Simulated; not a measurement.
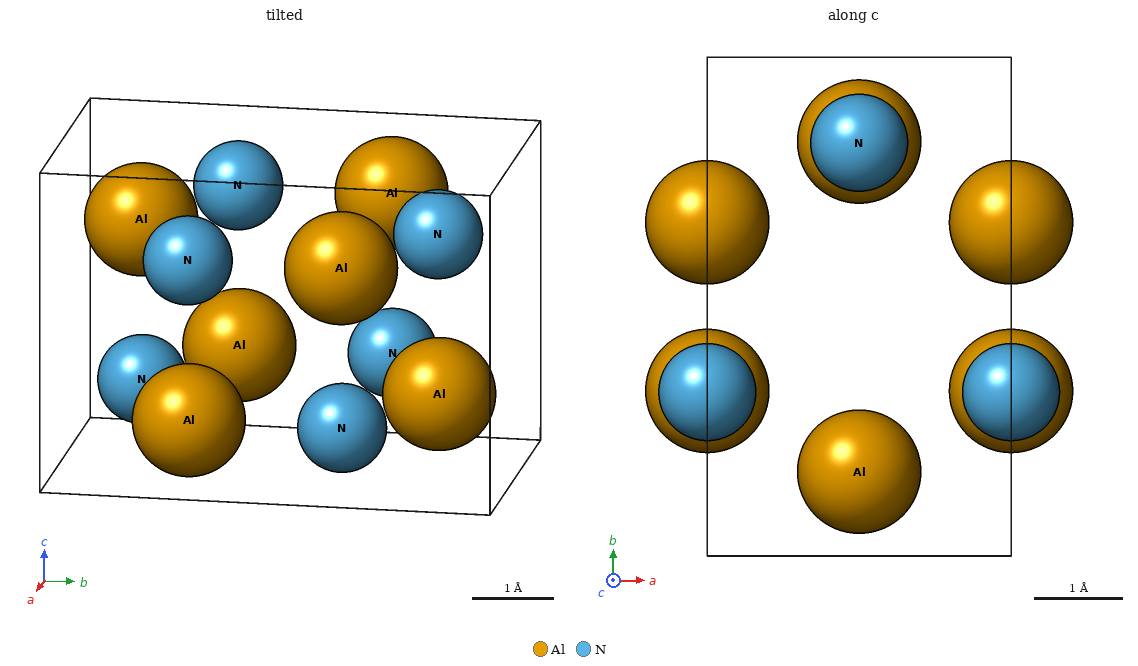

Structure drawing (spheres-only), viewed slightly off an axis and along the c axis. The conventional unit cell is outlined; an atom on or near a face, edge or corner is repeated at each equivalent position.

AlN, space group Cmcm (No. 63), a = 3.473 Å, b = 5.703 Å, c = 4.137 Å, α = 90.00°, β = 90.00°, γ = 90.00°. Provenance: a structure type filled with these elements by a generator (whether the compound takes this form wasn't checked). The cell was then strained or its atoms displaced on purpose. An electronic-structure calculation with the program was run on it.

This one geometry was computed with an electronic-structure code (DFT, plane waves, PAW) at three levels of theory: r2SCAN, PBE and HSE06. It was relaxed with r2SCAN and then strained.

Q: Which level gives the highest pressure at this volume, and what does that say about its equilibrium volume?

A: Highest: PBE (-6.2 GPa), which points to the largest equilibrium volume. Lowest, with the smallest volume: HSE06 (-12.2 GPa). Levels within 0.5 GPa of each other can't be told apart.

Q: How does the band gap change with the level of theory?

A: PBE: a gap of 3.14 eV, direct; r2SCAN: a gap of 3.69 eV, direct; HSE06: a gap of 4.39 eV, direct.

Q: Collect the results in a table.

A:
| level | cutoff (eV) | k-mesh of the run's cell | gap (eV) | pressure (GPa) |
| --- | --- | --- | --- | --- |
| r2SCAN | 500 | 12×12×6 | 3.69 | -11.5 |
| PBE | 420 | 12×12×6 | 3.14 | -6.2 |
| HSE06 | 420 | 6×6×4 | 4.39 | -12.2 |

Gaps are taken on the k-mesh, the band path or extra points of each run.

Wall-clock times with 4 atoms in the input: PBE single point, 6.1 s; r2SCAN single point, 13 s; HSE06 single point, 1.9 min. They ran on 4 threads (processor not recorded). Launch command: `dft run input.yaml --threads 4 --pin off --max-ram 3686MiB --backend cpu --events-out ev --progress --plain --runs-dir out`. Each time covers all that its run computed. The program was a development build.
